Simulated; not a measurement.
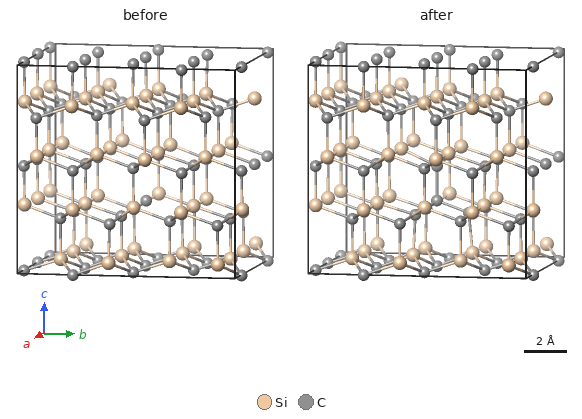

The structure of a defect cell of composition Si$_{47}$C$_{49}$ (cell charge −2) before (left) and after (right) a relaxation, at one scale.

A ball-and-stick model of the cell of the calculation (origin shifted), seen slightly off an axis.

These are results of an electronic-structure code, DFT, PBEsol, PAW, plane waves, not measurements. Settings: plane-wave cutoff 420 eV; k-point mesh 1 × 1 × 1; mesh shifted by (0.25, 0.25, 0.25); no spin polarisation; atoms relaxed in a fixed cell; force threshold 0.03 eV/Å; at most 80 steps.

Q: What changed between the two?

A: The energy falls by 2.528 eV per cell of the calculation in 5 geometry steps. Largest force component: 2.2 eV/Å at the start, 0.02 eV/Å at the end. The atom that moves furthest is a C atom (0.25 Å roughly along [−1 0 −3]). Largest moves by element: C 0.25 Å, Si 0.08 Å. The cell doesn't change. Among the contacts that change: C–C 1.910 → 1.665 Å, C–C 1.886 → 1.664 Å, C–C 1.852 → 1.656 Å, C–Si 1.833 → 1.925 Å. Among the angles between lasting bonds that change: Si–C–Si 113.0° → 103.8°, Si–C–Si 112.8° → 105.9°, C–Si–C 108.0° → 114.9°.

Limits of the set-up: the cell is charged, on a uniform background, and energies carry no finite-size correction.

The run behind this (96 atoms in its input, 3 SCF iterations) took 3.5 s on one NVIDIA GB200 GPU, with 8 threads of Arm Neoverse V2. Launch command: `dft run in.yaml --threads 8 --pin off --max-ram 118750MiB --runs-dir r --events-out ev --progress --plain --backend cuda --devices 0, --max-vram 170GiB`. The host was shared with other jobs. The program was a development build.
